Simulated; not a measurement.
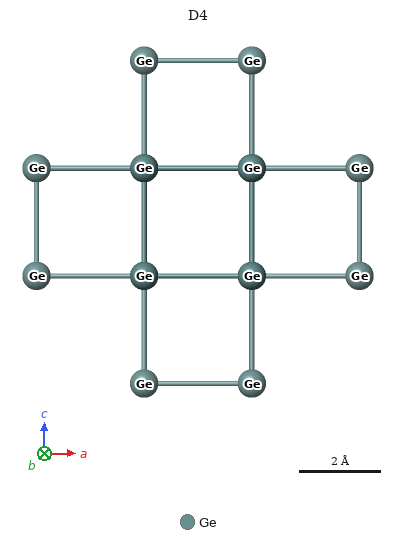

A crystal of Ge (a generated structure, set up in Pm-3m), relaxed (cell and atoms) with several dispersion corrections. The picture shows the result with D4. Style: ball-and-stick. Shown: the cell of the calculation, along the b axis.

Computed with an electronic-structure code: PBE, built-in PAW. Set-up: plane-wave cutoff 420 eV; k-point mesh 10 × 10 × 10; occupations fermi-dirac; smearing width 0.05 eV; no spin polarisation; cell and atoms relaxed; force threshold 0.01 eV/Å.

```csv
dispersion correction,volume (Å³/atom),a (Å)
D4,19.003,2.669
D3(BJ)-ATM,19.094,2.673
none,?,?
D3(BJ),19.013,2.669
```

Fill in the missing row.

With none the volume is the largest of the series, above D3(BJ)-ATM (19.094). The calculation gives 19.771 Å³/atom (a = 2.704 Å). In order of volume: D4 < D3(BJ) < D3(BJ)-ATM < none; the spread is 4.0 %.

Each member starts from this one structure; whether another phase lies lower wasn't checked.

Run times: 4 timed runs behind this needed 1.6 to 2 s of wall time each, on 2 threads of Arm Neoverse V2. Of these: PBE cell relaxation, 1.6 s; PBE+D4 cell relaxation, 2 s. The times give a sense of scale, and aren't a controlled comparison. The hosts were shared, so the times are rough. The program was a development build.
